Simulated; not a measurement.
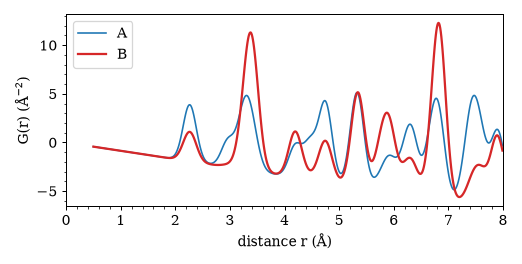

Two calculated pair distribution functions of the same structure of YN, one with X-ray weights (atomic numbers) and one with neutron weights (tabulated coherent scattering lengths, natural isotope mix where the element has one), both with peak width σ = 0.12 Å. Basis of the simulation: the end point of a relaxation at fixed volume with the program, DFT PBEsol, scalar-relativistic, plane waves, PAW; the starting structure was generated, so it need not be a known form of this composition.

```yaml
crystal:
  lattice:
    - [4.19831, 0.00000, 0.00000]
    - [0.00000, 4.19831, 0.00000]
    - [0.00000, 0.00000, 3.33744]
  atoms:
    - { symbol: Y, position: [0.50000, 0.00000, 0.26247] }
    - { symbol: Y, position: [0.00000, 0.50000, 0.73753] }
    - { symbol: N, position: [0.00000, 0.00000, 0.00000] }
    - { symbol: N, position: [0.50000, 0.50000, 0.00000] }
```

> Tell the X-ray curve from the neutron curve.

Curve A is the neutron PDF and B the X-ray PDF. The weight that changes most is that of Y–Y (first at 3.34–3.37 Å): 0.72 for X-rays, 0.21 for neutrons.

> Give the weight with which each partial g(r) enters the total (Faber–Ziman weights, summing to 1).

| pair | X-ray | neutron |
| --- | --- | --- |
| Y–Y | 0.72 | 0.21 |
| Y–N | 0.26 | 0.50 |
| N–N | 0.02 | 0.30 |

Scattering lengths used: Y 7.75 fm, N 9.36 fm.

The PBEsol fixed-volume relaxation behind this (4 atoms in its input) took 14 s of wall time on 4 threads (processor not recorded). The program was a development build.
